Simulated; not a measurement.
The coordinates of a crystal:

```yaml
crystal:
  lattice:
    - [3.30252, 0.00000, 0.00000]
    - [0.00000, 3.30252, 0.00000]
    - [0.00000, 0.00000, 3.30252]
  atoms:
    - { symbol: Hf, position: [0.00000, 0.00000, 0.00000] }
    - { symbol: Os, position: [0.50000, 0.50000, 0.50000] }
```

**Describe what this structure looks like.**

The stoichiometry is HfOs. The lattice is primitive cubic and the space group Pm-3m (No. 221). This arrangement goes by the name caesium chloride (CsCl, B2) type. It has 2 atoms to the cell (1 Hf, 1 Os). About every Hf there are eight Os in a cubic arrangement at 2.86 Å. The Os atoms are each bonded to eight Hf in a cubic arrangement at 2.86 Å. Some metal-metal contacts may not be counted. The bonds build a three-dimensional framework.

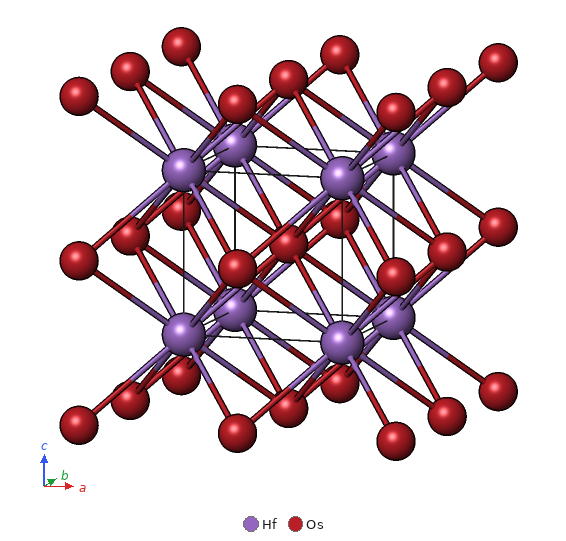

Drawn in the ball-and-stick manner and seen slightly off an axis. One conventional unit cell is outlined, and atoms on its boundary appear in each equivalent place. Neighbours across the faces are drawn wherever a bond reaches them. Colours: hafnium purple, osmium red.

Provenance: a structure type known for this compound. The cell was then strained or its atoms displaced on purpose. It went into a calculation with the program.

At this level of theory the cell isn't at rest (stretched, at -8 GPa), so its distances can differ from those at equilibrium, the more so the softer the solid.

Time and hardware: the PBE single point behind this (2 atoms in its input) took 1.5 s of wall time on 2 threads (processor not recorded). The program was a development build.
